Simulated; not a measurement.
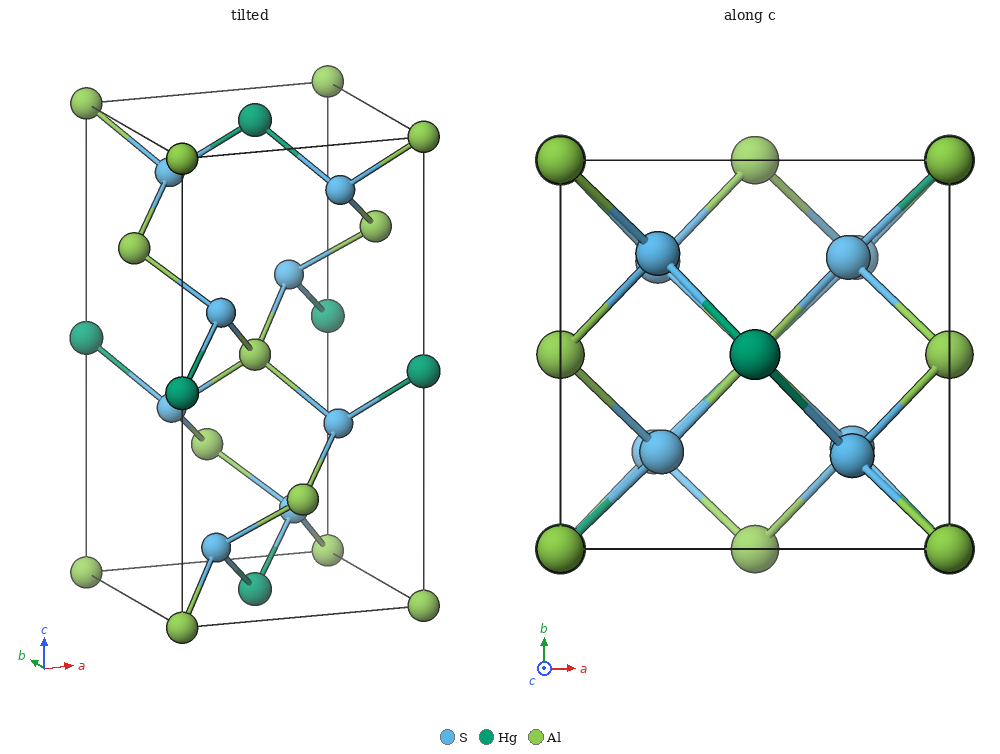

The figure gives a ball-and-stick picture of the atoms, viewed slightly off an axis and along the c axis. Lines trace the edges of the conventional unit cell. Cell: a = 5.65 Å, b = 5.65 Å, c = 10.49 Å, α = 90.00°, β = 90.00°, γ = 90.00°.

The model is a generated cell, made by putting these elements into a known structure type (the compound may or may not exist in this form); its atoms and cell weren't optimised. An electronic-structure calculation with the program was run on it.

Q: What is this?

A: The stoichiometry is Al2HgS4. The symmetry is that of I-4 (No. 82), on a body-centred tetragonal lattice. With Z = 2, the cell contains 4 Al, 2 Hg, 8 S. S is coordinated by two Al and one Hg in a trigonal pyramidal arrangement (about 2.4 Å to Al, 2.5 Å to Hg). Hg is coordinated by four S in a tetrahedral arrangement at about 2.5 Å. Al is linked to four S in a distorted tetrahedral arrangement at about 2.4 Å. The bonds build a three-dimensional framework.

Results below were computed with DFT, PAW plane waves, PBE; the settings were a 420 eV plane-wave basis, k-points about 0.25 Å⁻¹ apart, Fermi-Dirac smearing of 0.038 eV, no spin polarisation.

Q: Is the electronic structure metallic or gapped?

A: A semiconductor at this level, with a gap of 1.89 eV on the k-mesh.

Q: What charge does Bader's analysis assign to each element?

A: Al +2.16 e; Hg +0.54 e; S -1.22 e.

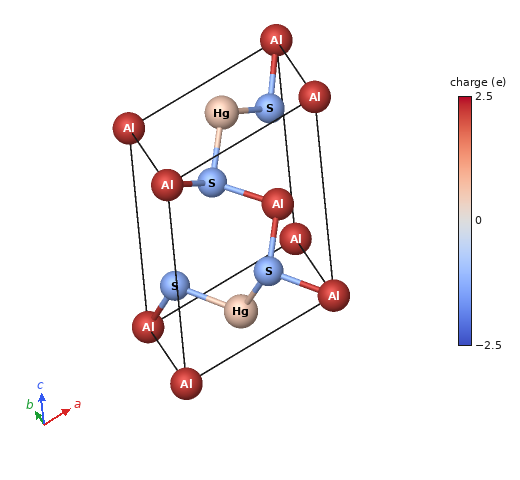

The atoms coloured by those charges. The run's cell of 7 atoms is drawn, so axes and origin can differ from the first picture.

Q: Is this an equilibrium geometry for the method given?

A: No. The largest force is 1.91 eV/Å, on S. The pressure is -2.4 GPa, so the cell would contract.

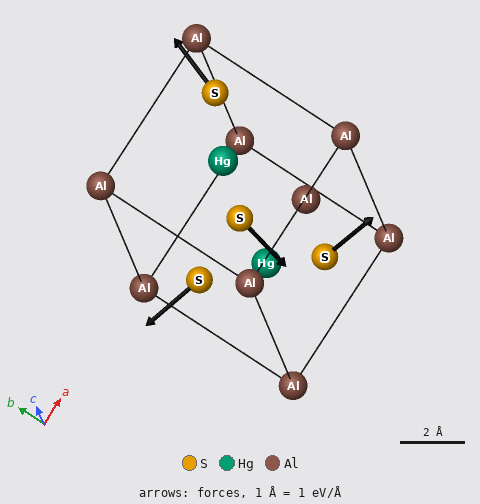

The forces as arrows. The run's cell of 7 atoms is drawn, so axes and origin can differ from the first picture.

The run behind this (7 atoms in its input) needed 99 s (wall time) on one thread (processor not recorded). The program was a development build.
